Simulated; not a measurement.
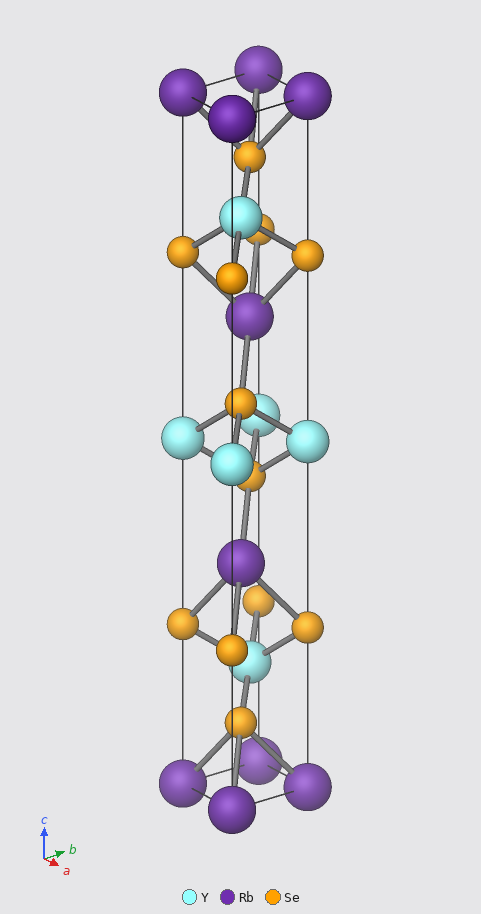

View slightly off an axis, drawn as a ball-and-stick model. The conventional unit cell is outlined; an atom on or near a face, edge or corner is repeated at each equivalent position. Cell: a = 4.13 Å, b = 4.13 Å, c = 23.32 Å, α = 90.00°, β = 90.00°, γ = 120.00°.

The model is a generated cell, made by putting these elements into a known structure type (the compound may or may not exist in this form); its atoms and cell weren't optimised. The program was used for an electronic-structure calculation on it.

In words:

The formula is RbYSe₂. The lattice is rhombohedral (trigonal R) and the space group R-3m (No. 166). Counting shared atoms by their share gives 3 Rb, 3 Y, 6 Se, or 12 atoms. Y bonds to six Se in an octahedral arrangement at about 2.8 Å. Rb is coordinated by six Se at about 3.4 Å. Around each Se lie three Y and three Rb in a distorted octahedral arrangement (about 2.8 Å to Y, 3.4 Å to Rb). With all bonds counted the structure is a three-dimensional framework. Leaving out the bonds to Rb, what remains is YSe2 layers parallel to (001).

The calculation used an electronic-structure code, DFT, PAW plane waves, PBE, spin-orbit, with 420 eV cutoff, k-points about 0.30 Å⁻¹ apart, Fermi-Dirac smearing of 0.046 eV, no moments seeded, so the run stays non-magnetic, spinor wavefunctions.

Is it conducting or gapped at this level?

A semiconductor at this level, with a gap of 1.73 eV on the k-mesh.

What are the atomic charges by Bader's partition?

Rb +0.76 e; Y +1.86 e; Se -1.31 e.

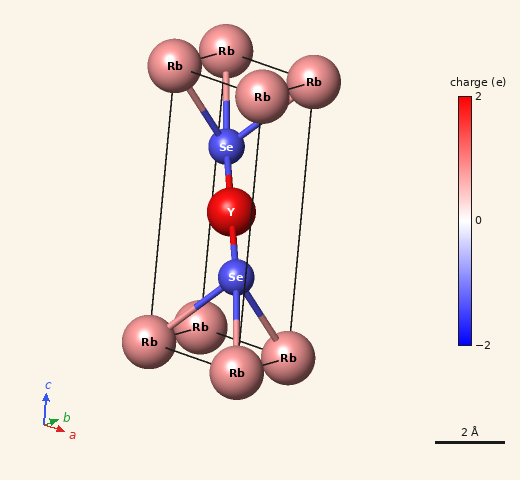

The atoms coloured by those charges. The run's cell of 4 atoms is drawn, so axes and origin can differ from the first picture.

Are forces and stress small enough to call this relaxed?

No. The largest force is 0.59 eV/Å, on Se. The pressure is 4.4 GPa, so the cell would expand.

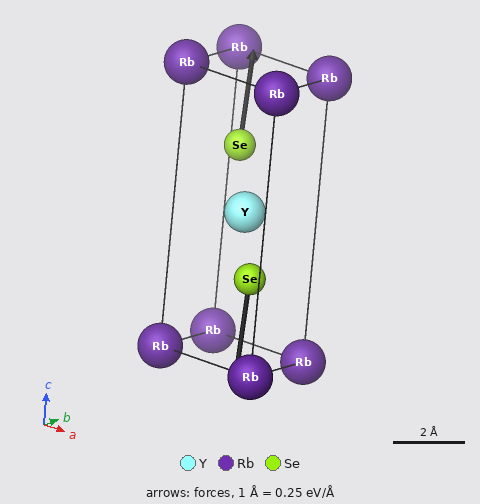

The forces as arrows. The run's cell of 4 atoms is drawn, so axes and origin can differ from the first picture.

Cost: the run behind this (4 atoms in its input) took 58 s (wall time) on 2 threads (processor not recorded). The program was a development build.
